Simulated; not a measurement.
# AlO5: what the fields show

```
Al O
1.0
     3.05175    0.00000    0.00000
     0.00000    3.68205    0.00000
     0.00000    0.00000   18.09141
Al O
2 10
Cartesian
  1.5259 0.0000 17.2578
  0.0000 1.8410 0.8337
  0.0000 1.8410 6.4306
  0.0000 1.8410 7.6485
  1.5259 0.0000 11.6608
  1.5259 0.0000 10.4429
  0.0000 0.0000 16.0829
  0.0000 0.0000 14.7364
  1.5259 1.8410 17.6516
  1.5259 1.8410 2.0085
  1.5259 1.8410 3.3551
  0.0000 0.0000 0.4398
```

Space group Pmmn; a generated structure, not necessarily the stable one; spin-polarised.

All numbers below come from DFT PBE, scalar-relativistic, plane waves, PAW.

The density is the valence pseudo-density of a PAW calculation; it isn't the true density close to the nuclei.

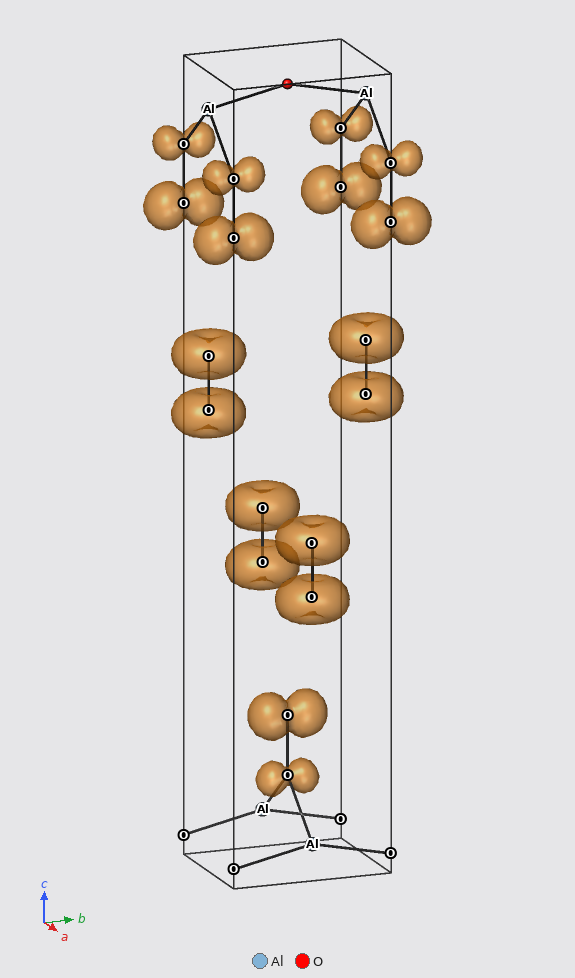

Figure 1. Isosurfaces of the spin density (up minus down) at +0.15 (orange) and −0.15 e/Å³ (purple), seen slightly off an axis. Sticks mark near contacts.

Q: Which atoms carry the moments, and with what signs?

A: The largest spin moments sit on O: +0.5 μB (×6) in one cell of 12 atoms, with smaller moments on other sites: O (up to +0.16 μB): parallel moments (a ferromagnetic arrangement) in this solution. The cell of the calculation (12 atoms) carries 6.0 μB of net spin moment. Only one sign reaches the isovalue.

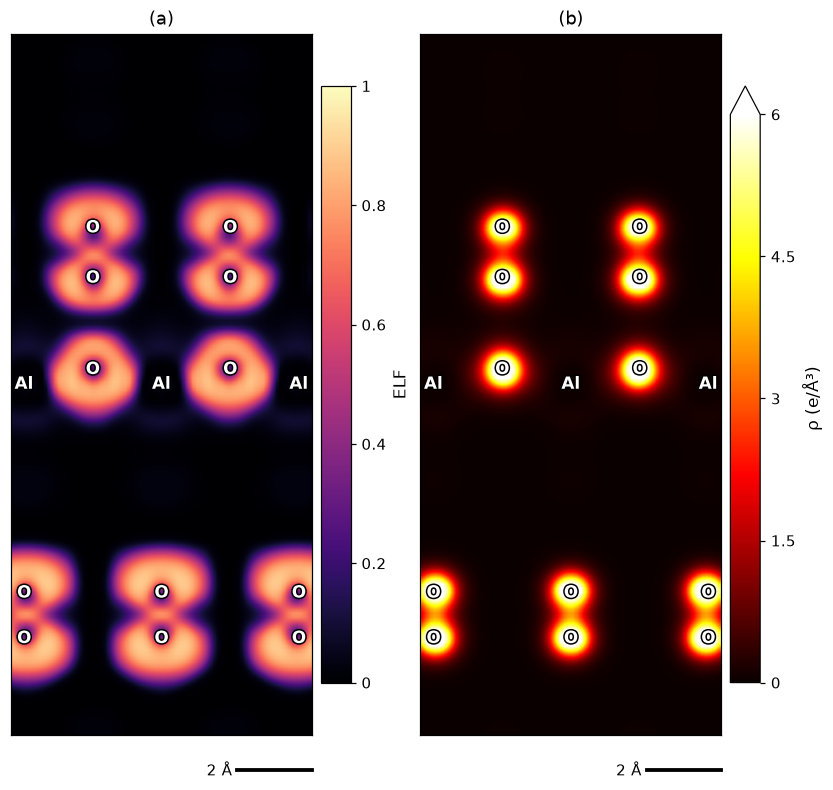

Figure 2. (a) ELF; (b) valence charge density (pseudo) on the (100) plane of the conventional cell.

Q: Describe what can be read from this map.

A: The plane passes through Al and O nuclei. O–O (1.22 Å): the density is about 3.6 e/Å³ at the midpoint; the ELF peaks at about 0.80 between the atoms. Al–O (1.88 Å): the density is about 0.61 e/Å³ at the midpoint; the ELF peaks at about 0.85 in the valence shell of O, 0.6 Å from its nucleus, and is about 0.80 at the midpoint. O–O (1.35 Å): the density is about 2.5 e/Å³ at the midpoint; the ELF peaks at about 0.75 between the atoms. The density dies away to nearly zero in the voids. The ELF also peaks beside O, away from the bonds: non-bonding electrons, paired or unpaired.

Q: Metal or insulator at this level of theory?

A: It is metallic or semimetallic at this level of theory: no gap opens.

Run time: the run behind this (12 atoms in its input, 3 SCF iterations) took 5.5 min (wall time) on one thread of Arm Neoverse V1, with a peak memory of 1.4 GiB. Launch command: `dft run input.yaml --threads 1 --pin off --max-ram 2560MiB --backend cpu --events-out ev --progress --plain --runs-dir out`. The host was shared, so the time is rough. The program was a development build.
